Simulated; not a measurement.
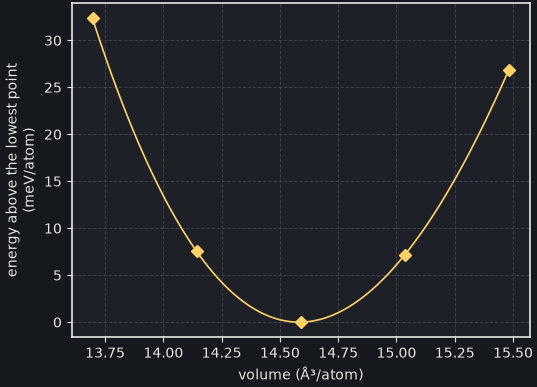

The picture above shows the energy above the lowest point against volume for YN, space group Fm-3m (No. 225) (one of a set of cubic test structures, which need not be the stable phase).

Calculation (development build): equation of state of a cubic crystal from periodic Kohn-Sham density functional theory without spin, third-order Birch-Murnaghan fit to the free energies; pressure corrected for the finite basis. Level: HSE06.

structure type rock salt; atoms in cell 2; space group number 225; lattice centring face-centred primitive; k mesh 4×4×4; occupation method Fermi–Dirac; occupation width 0.05 eV; wave cutoff 700 eV; datasets hard PAW; density tolerance 1e-10 eV; bands 12; density cutoff ratio 4; search for lower states default; exchange singularity regularized.

Give the fitted equation-of-state parameters.

Answer. A third-order Birch–Murnaghan fit gives V0 = 14.58 Å³/atom, B0 = 172 GPa and B′ = 4.2.

Note: coarse k-mesh, values are not converged in k; pseudopotentials made with PBE, not this functional.
